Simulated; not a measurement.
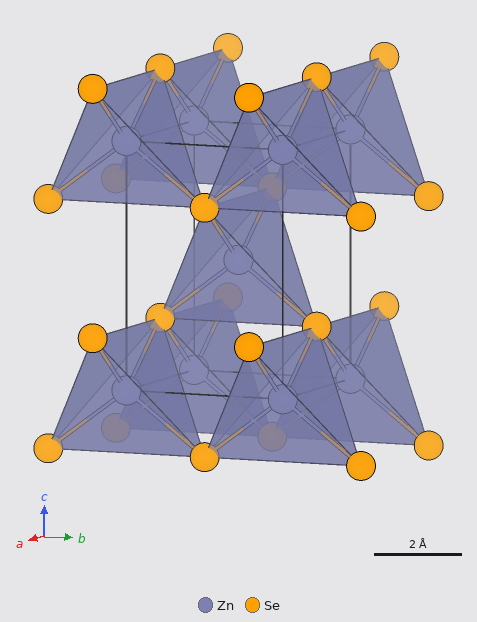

*The structure as given in the input (polyhedral view of the cell 2 times as large as that of the calculation, set on its symmetry axes, seen slightly off an axis; polyhedra are completed across the faces of the cell).*

## Run report: ZnSe, band-structure calculation

System: ZnSe (I-4m2, 2 atoms in the cell).
Method: DFT, r2SCAN, plane waves, PAW, no spin polarisation.

The structure was built on a prototype by a generator. The geometry comes from this level: r2SCAN (a point of a series of strains). It belongs to a series of runs on one base structure; here: epitaxial_xy strain -2.0%.

Output
```
scf.n_extra_bands = 4 over 14 filled bands (N_el = 28.0): the run solves 18 bands
Engine: dft, x86_64-unknown-linux-gnu
Pseudopotentials: kind: paw
Pseudopotential: Zn, paw, valence charge 12, recommended cutoff 500 eV (meta_gga), Zn.paw
Pseudopotential: Se, paw, valence charge 16, recommended cutoff 500 eV (meta_gga), Se.paw
Functional definition: r2SCAN
  parameter k0 = 0.174
  parameter k1 = 0.065
  parameter a1 = 4.9479
  exchange = r2scan_x(k0 = k0, k1 = k1, a1 = a1)
  correlation = r2scan_c
Crystal: 2 atoms, lattice volume = 44.659 Å³
Basis set: ecut = 500 eV, 1131 PW (Γ), exchange–correlation on 120×120×120 points (64 copies of the dense FFT grid, shifted against one another)
Bands: 18, of which v1, the nominal top of the filled ones, is band 14 counted from 1 (13 counted from 0)
Symmetry: 8 space group operations
Space group: I-4m2 (ITA 119), of the structure as read, at distance tolerance 3.5e-5 Å
k-points: 59 of 512 (time reversal used)
Non-local potential: Zn, projectors of the file, l = 0: 2, l = 1: 2, l = 2: 3, l = 3: 1
Non-local potential: Se, projectors of the file, l = 0: 2, l = 1: 2, l = 2: 3, l = 3: 1
PAW form: soft (Blöchl's): semilocal exchange-correlation on the pseudo side does not see the compensation charge
PAW frozen core: Zn, regenerated for the run's functional (the file was generated under x = pbe(κ = 0.804, μ = 0.2195149727645171), c = pbe(β = 0.06672455060314922))
PAW frozen core: Se, regenerated for the run's functional (the file was generated under x = pbe(κ = 0.804, μ = 0.2195149727645171), c = pbe(β = 0.06672455060314922))
PAW one-centre angular grid: Zn, 590 points (default); XC on 261 of its mesh's 2673 points in the sphere
PAW one-centre angular grid: Se, 590 points (default); XC on 160 Gauss nodes
Initial density: superposition of atomic densities (neutral atoms: chi_scale 0, normalization atom), corrected by the library's trained network
Initial wavefunctions: pseudopotential atomic-orbital guess
Functional: x = r2scan, c = r2scan; τ floored in thin density (d = 2e-4 eV/Å³)
SCF iter   1: F=—  HF=-8805.491646 eV  |F-HF|=—  |Δ(HF+E_count)|=         —  Δρ=1.42e-2  dr2=4.17e-2  dr2_τ=5.96e-3  ethr=1.77e-3  ⟨swp⟩=4.9  Hψ=4877  notcnv=0  defer=109
preconditioner: auto → none  [insulator: Δε(μ)=1.871 eV  Ē_g=12.827 eV  n_scr=14 (ndim 8)  ℏωp=23.6 eV  f_vac=0.110  ε∞_Penn≈4.4]
SCF iter   2: F=—  HF=-8805.492332 eV  |F-HF|=—  |Δ(HF+E_count)|=   6.85e-4  Δρ=3.32e-3  dr2=5.57e-3  dr2_τ=1.94e-4  ethr=1.49e-4  ⟨swp⟩=2.3  Hψ=2146  notcnv=0  defer=115
SCF iter   3: F=—  HF=-8805.488692 eV  |F-HF|=—  |Δ(HF+E_count)|=   3.64e-3  Δρ=2.72e-3  dr2=1.37e-3  dr2_τ=1.14e-5  ethr=1.99e-5  ⟨swp⟩=2.3  Hψ=1672  notcnv=0  defer=117
SCF iter   4: F=—  HF=-8805.488881 eV  |F-HF|=—  |Δ(HF+E_count)|=   1.89e-4  Δρ=5.22e-4  dr2=7.11e-5  dr2_τ=3.64e-6  ethr=4.91e-6  ⟨swp⟩=3.0  Hψ=2123  notcnv=0  defer=117
SCF iter   5: F=—  HF=-8805.488871 eV  |F-HF|=—  |Δ(HF+E_count)|=   9.74e-6  Δρ=4.42e-5  dr2=6.32e-7  dr2_τ=1.79e-8  ethr=2.54e-7  ⟨swp⟩=2.0  Hψ=2006  notcnv=0  defer=112
SCF iter   6: F=—  HF=-8805.488871 eV  |F-HF|=—  |Δ(HF+E_count)|=   3.74e-8  Δρ=3.95e-5  dr2=5.62e-7  dr2_τ=6.90e-9  ethr=3.57e-10  ⟨swp⟩=10.2  Hψ=9345  notcnv=0
SCF iter   7: F=-8805.488871 eV  HF=-8805.488871 eV  |F-HF|=1.91e-8  |Δ(HF+E_count)|=   4.07e-8  Δρ=1.54e-5  dr2=7.85e-8  dr2_τ=2.43e-10  ethr=3.57e-10  ⟨swp⟩=7.0  Hψ=7080  notcnv=0
SCF 1 converged in 7 iterations: F = -8805.488871 eV  dr2 = 7.85e-8
  greatest PAW one-centre occupation: 1.000 electrons in one spin orbital (limit 2), on the Se atom at site 1 (counted from 0), in its partial waves of l = 2
```

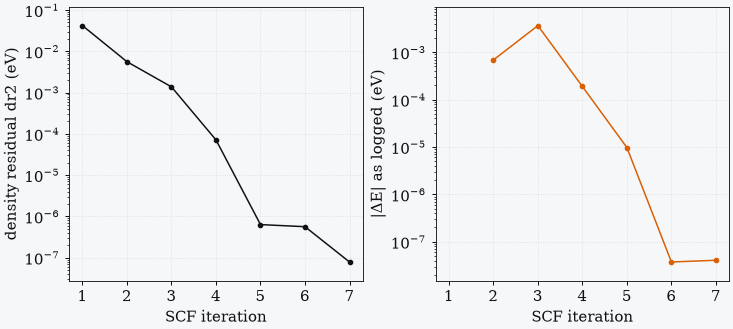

*Convergence of the self-consistent field: density residual dr2 and size of the energy change against the SCF iteration.*

The residual falls at every step.

```
NSCF: frozen V_eff on 6 k-points
SCF converged after 7 iterations
Free energy (F): -8805.488871 eV
Harris-Foulkes:  -8805.488871 eV  (|F-HF|=1.91e-8)
Internal energy: -8805.488871 eV  (E = F + TS)
E sigma→0 (E₀):  -8805.488871 eV
Fermi energy:    6.787316 eV
--- Per-component energies (eV) ---
  E_band       = -393.860816
  E_kinetic    = 249.992852
  E_local      = -4367.898432  (includes V_loc(G=0)·N_el)
  E_nonlocal   = 22.760579
  E_hartree    = 2028.263015
  E_xc         = -222.498175
  E_vxc        = -159.655158  (∫ρ·V_xc dr)
  E_paw        = -3775.232408  (= ΣΔE_a)
  E_vpaw       = -203.663395  (= ΣTr[D̂ρ^β])
  E_aug_tail   = -0.000249  (compensation charges beyond the density's cutoff)
  E_vtau       = 8.089854  (kinetic-family band-sum trace: ∫τ·v_τ [+ j·A + Jᵃ·Aᵃ] dr)
  E_ewald      = -2738.928664
  E_core_change = -1.947389  (= ΣΔE_core)
  E_smearing   = -0.000000  (= −TS)
  E_closure    = -0.000000  (closes the sum)
  Σ components = -8805.488871   (vs F -8805.488871, Δ=0.00e0)
--- Forces (eV/Å), atoms counted from 1 ---
  atom   1  Zn     0.00000000     0.00000000    -0.00000000
  atom   2  Se    -0.00000000    -0.00000000    -0.00000000
  max |Σ_I F_I| component: 1.25e-16 eV/Å
--- Stress (GPa, compression-positive) ---
        1.749903      -0.000000      -0.000000
       -0.000000       1.749903       0.000000
        0.000000       0.000000       0.010452
  P = ⅓ Tr σ = 1.1701 GPa (11.701 kbar)
--- Band table (eV; the first three rows and the last of 59) ---
  k-point 0: bands = ["-40.8853", "-40.8853", "-40.8812", "-40.8780", "-40.8719", "-7.1067", "-0.0442", "-0.0229", "-0.0229", "0.3843", "0.3912", "6.6067", "6.7873", "6.7873", "8.6653", "13.0479", "13.0479", "13.0698"]
  k-point 1: bands = ["-40.8853", "-40.8853", "-40.8812", "-40.8779", "-40.8719", "-6.9984", "-0.0315", "-0.0112", "-0.0049", "0.3841", "0.3887", "5.4571", "6.4992", "6.6425", "9.5855", "12.9567", "13.3272", "13.3484"]
  k-point 2: bands = ["-40.8853", "-40.8852", "-40.8812", "-40.8779", "-40.8719", "-6.7166", "0.0105", "0.0356", "0.0421", "0.3872", "0.3894", "3.6445", "6.1285", "6.3311", "10.0436", "13.5170", "13.7843", "13.9773"]
  k-point 58: bands = ["-40.8849", "-40.8849", "-40.8813", "-40.8782", "-40.8717", "-6.0157", "0.0159", "0.2538", "0.2538", "0.4354", "0.5412", "1.6843", "4.5910", "4.5910", "10.1808", "10.8898", "18.0688", "18.9632"]
```

File bands.tsv
```
# k_distance	band_0	band_1	band_2	band_3	band_4	band_5	band_6	band_7	band_8	band_9	band_10	band_11	band_12	band_13	band_14	band_15	band_16	band_17
# fermi_ev = 6.787316
# lock_threshold_ev = 1e-6
# [0, 0, 0] at k_distance = 0.000000
# [-0.5, -0.5, 0] at k_distance = 1.084024
# [-0.375, -0.375, 0.25] at k_distance = 1.484172
# [-0.375, 0, 0.375] at k_distance = 2.172460
# [0, 0, 0.5] at k_distance = 2.860749
# [-0.5, -0.25, 0.25] at k_distance = 3.644339
# levels_relative_to = fermi_ev
# free_energy_ev = -8805.488871
# largest_residual_norms_ev = 6.371e-4 6.594e-4 5.616e-4 7.029e-4 8.084e-4 5.559e-4 2.856e-4 3.364e-4 1.751e-4 1.273e-4 2.927e-4 1.800e-3 1.762e-3 1.175e-3 7.881e-4 1.147e-3 1.419e-3 1.405e-3
0.000000	-47.672644	-47.672644	-47.668542	-47.665301	-47.659226	-13.894059	-6.831468	-6.810221	-6.810221	-6.403024	-6.396145	-0.180569	0.000000	0.000000	1.878029	6.260566	6.260566	6.282505
1.084024	-47.672237	-47.672237	-47.668613	-47.665496	-47.659030	-12.803022	-6.771408	-6.533515	-6.533515	-6.351881	-6.246114	-5.103015	-2.196351	-2.196351	3.393445	4.102460	11.281500	12.175911
1.484172	-47.672357	-47.672295	-47.668542	-47.665290	-47.659103	-12.802676	-6.719681	-6.579571	-6.471564	-6.381085	-6.138382	-5.006153	-3.298164	-1.780576	4.140157	6.292615	9.516774	9.973489
2.172460	-47.672708	-47.672330	-47.668365	-47.664813	-47.659268	-12.758407	-6.717108	-6.592308	-6.489218	-6.375658	-6.111286	-4.846453	-3.287656	-2.020135	3.813190	5.910670	9.561273	9.766368
2.860749	-47.672564	-47.672439	-47.668457	-47.665038	-47.659214	-13.041431	-6.733930	-6.705778	-6.387083	-6.376264	-6.233380	-5.479981	-1.105029	-0.833511	3.002160	6.668315	6.995077	9.075244
3.644339	-47.672552	-47.672242	-47.668468	-47.665098	-47.659167	-12.757736	-6.694528	-6.574212	-6.445491	-6.419943	-6.087122	-4.904082	-2.930598	-2.859661	5.875409	6.201335	7.798229	8.339278
```

File rho_z.tsv
```
# z_ang	rho[e/angstrom^3]
# format = dft-planar-average/11
# lattice	0.000000000	2.775772271	2.898085275
# lattice	2.775772271	0.000000000	2.898085275
# lattice	2.775772271	2.775772271	0.000000000
# sites	2
# site	30	0.000000000	0.000000000	0.000000000
# site	34	1.387886135	1.387886135	1.449042638
0.000000	1.316352e0
0.130851	1.248232e0
0.261702	1.052530e0
0.392553	9.005106e-1
0.523405	9.060799e-1
0.654256	1.076501e0
0.785107	1.323122e0
0.915958	1.494984e0
1.046809	1.465535e0
1.177660	1.231276e0
1.308512	9.060623e-1
1.439363	6.141483e-1
1.570214	4.104990e-1
1.701065	2.870366e-1
1.831916	2.152057e-1
1.962767	1.718241e-1
2.093619	1.422135e-1
2.224470	1.194145e-1
2.355321	1.026410e-1
2.486172	9.192074e-2
2.617023	8.702365e-2
2.747874	8.889885e-2
2.878726	9.940378e-2
3.009577	1.216779e-1
3.140428	1.608435e-1
3.271279	2.291745e-1
3.402130	3.529111e-1
3.532981	5.646628e-1
3.663832	8.641805e-1
3.794684	1.164341e0
```

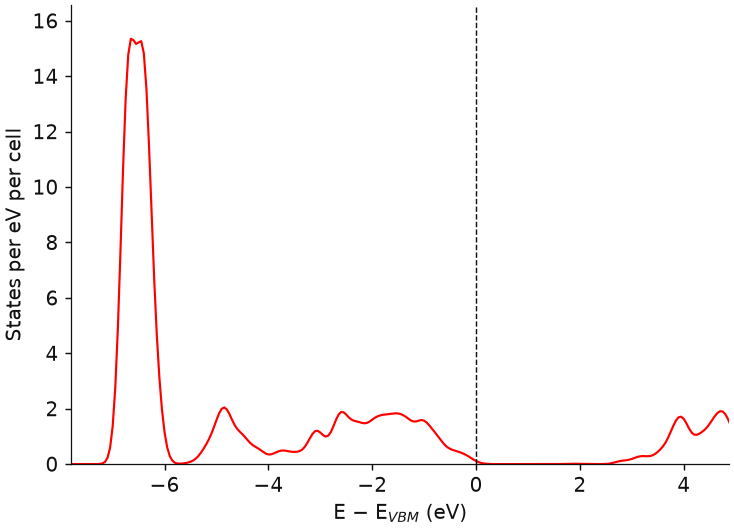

*Density of states (the curve is built from the levels of the k mesh with Gaussians 0.3 eV wide, which also blur the band edges), with energies from the valence-band top.*

There is a gap of 1.88 eV on the k-point mesh. Small ripples come from the finite k-point mesh.

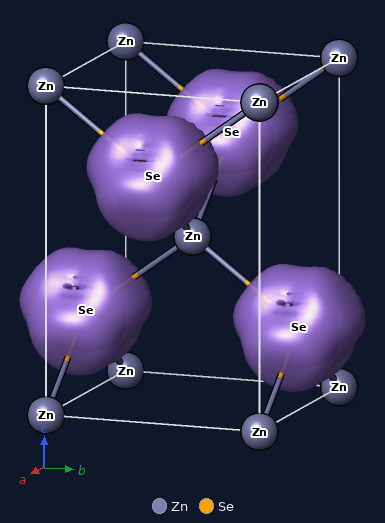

*Isosurface of the electron localisation function at 0.75 (purple), seen slightly off an axis. Core shells and regions of very low density are left out. Sticks mark near contacts. The outline is the cell set on symmetry axes.*

Along the contacts the grid gives the following. Zn–Se (2.44 Å): the ELF is about 0.60 at the midpoint. The plotted fields are those of the smooth pseudo-waves, so they aren't physical inside the PAW spheres.

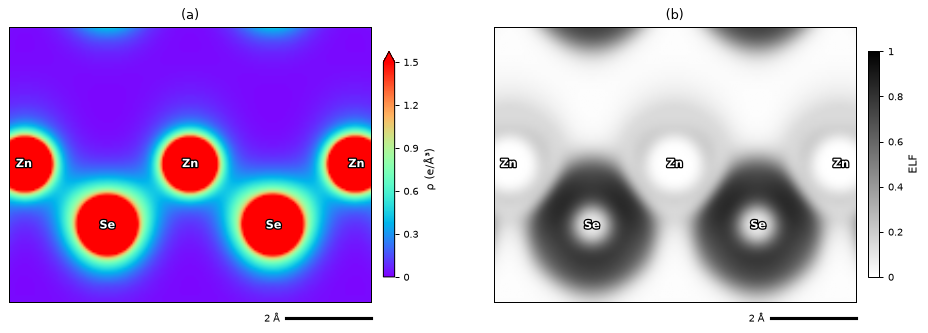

*(a) valence pseudo-density; (b) electron localisation function on the (100) plane of the conventional cell.*

The section cuts through Zn and Se sites. Zn–Se (2.44 Å): the density is about 0.48 e/Å³ at the midpoint; the ELF is about 0.60 at the midpoint. Away from the nuclei the density in this plane falls to 0.01 e/Å³ at its lowest.

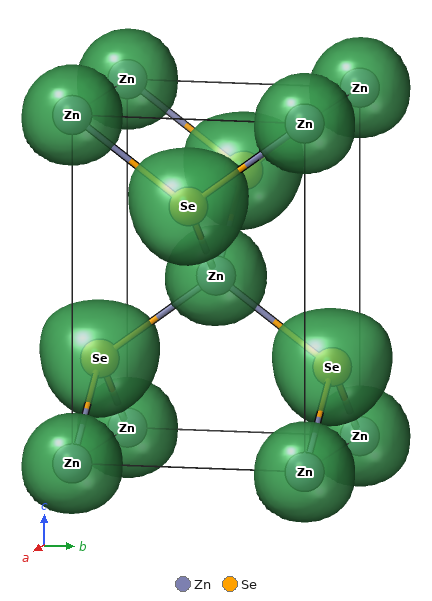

*Isosurface of the valence electron density at 0.6 e/Å³ (green), seen slightly off an axis. Sticks mark near contacts. The outline is the cell set on symmetry axes.*

At this value the density breaks into separate islands; it holds about 80 % of the electrons treated as valence. It is pinched off along the Zn–Se (2.44 Å) contacts. On the grid the lowest density along these lines, outside the cores, is 0.43 e/Å³ (Zn–Se, 2.44 Å).

This output came from the following input.

Input
```yaml
crystal:
  lattice:
    - [0.0, 2.7757722707, 2.898085275]
    - [2.7757722707, 0.0, 2.898085275]
    - [2.7757722707, 2.7757722707, 0.0]
  atoms:
    - { symbol: Zn, position: [0.0, 0.0, 0.0] }
    - { symbol: Se, position: [0.25, 0.25, 0.25] }
kpoints:
  mp_grid: { grid: [8, 8, 8] }
  band_path:
    path:
      - [0.0, 0.0, 0.0]
      - [-0.5, -0.5, 0.0]
      - [-0.375, -0.375, 0.25]
      - [-0.375, 0.0, 0.375]
      - [0.0, 0.0, 0.5]
      - [-0.5, -0.25, 0.25]
    npoints: 1
hamiltonian:
  xc: r2scan
scf:
  occupations: { method: fixed }
  n_extra_bands: 4
output:
  forces: true
  stress: true
  eigenvalues: true
  write_density: true
  write_potential: true
  elf: true
  volumetric_format: npy
```

Command:
```bash
dft run input.yaml --threads 2 --pin off --max-ram 29491MiB --backend cpu --events-out ev --progress --plain --runs-dir out
```

Summary

| quantity | value |
| --- | --- |
| outcome | converged |
| space group (tolerance 0.01 Å) | I-4m2 (119) |
| electrons treated | 28 |
| free energy | −8805.4889 eV |
| Fermi energy | 6.787 eV |
| gap on the k-point mesh | 1.88 eV |
| pressure | 1.17 GPa |
| largest force (length of the vector) | under 0.001 eV/Å |
| hardware | 2 threads of AMD EPYC (Zen 3), 1656 GiB of memory available, shared host |
| wall time | 6.5 s (CPU time 12 s) |
| peak memory | 0.63 GiB |
